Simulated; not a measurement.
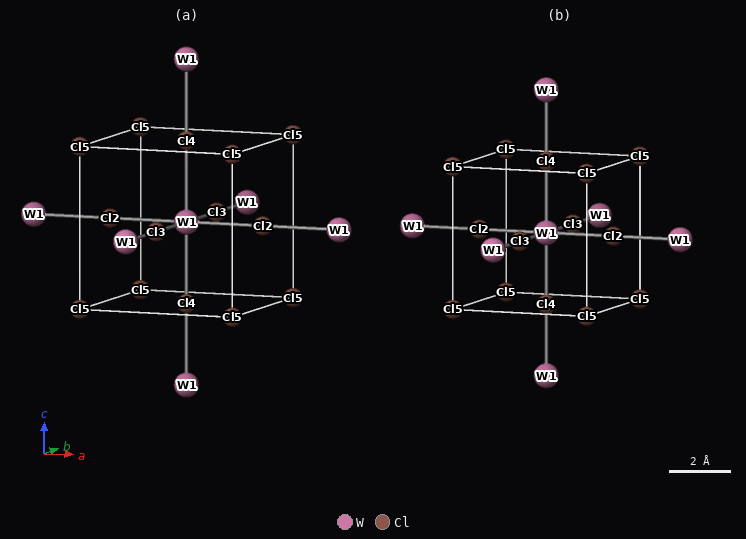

The structure of solid WCl₄ (a generated structure, set up in Pm-3m) (coarse preliminary run) before (left) and after (right) a relaxation, at one scale.

Style: ball-and-stick. Shown: the cell of the calculation, slightly off an axis.

The calculation used DFT PBE, scalar-relativistic, plane waves, PAW. Settings: plane-wave cutoff 420 eV; k-point mesh 4 × 4 × 4; occupations gaussian; smearing width 0.1 eV; collinear spin; cell and atoms relaxed; force threshold 0.04 eV/Å; at most 70 steps.

Q: Describe what moved and what it gained.

A: No atom moves by more than 0.005 Å relative to the cell. The volume changes by −32.5 %, with a = b = c 5.393 → 4.731 Å (−12.3 %). Some distances before and after: W1–Cl2 2.697 → 2.365 Å. The space group stays Pm-3m (No. 221). Over 5 accepted moves (6 points after the start) the energy falls by 2.071 eV per cell of the calculation. All forces vanish by symmetry, so only the cell relaxes. The pressure goes from −8.71 to 0.12 GPa. The SCF was repeated once at an unchanged geometry on a basis and grid sized afresh for the cell, which shifted the energy by 1.6 meV per cell of the calculation at most. The run may lie on a higher electronic state than the lowest, so the end point isn't shown to be the ground-state structure.

Timing: the PBE cell relaxation behind this (5 atoms in its input) took 52 s of wall time on one thread of Intel Xeon 6975P-C (Granite Rapids), with a peak memory of 0.57 GiB. Command: `dft run input.yaml --threads 1 --pin off --max-ram 2560MiB --backend cpu --events-out ev --progress --plain --runs-dir out`. The host was shared, so the time is rough. The program was a development build.
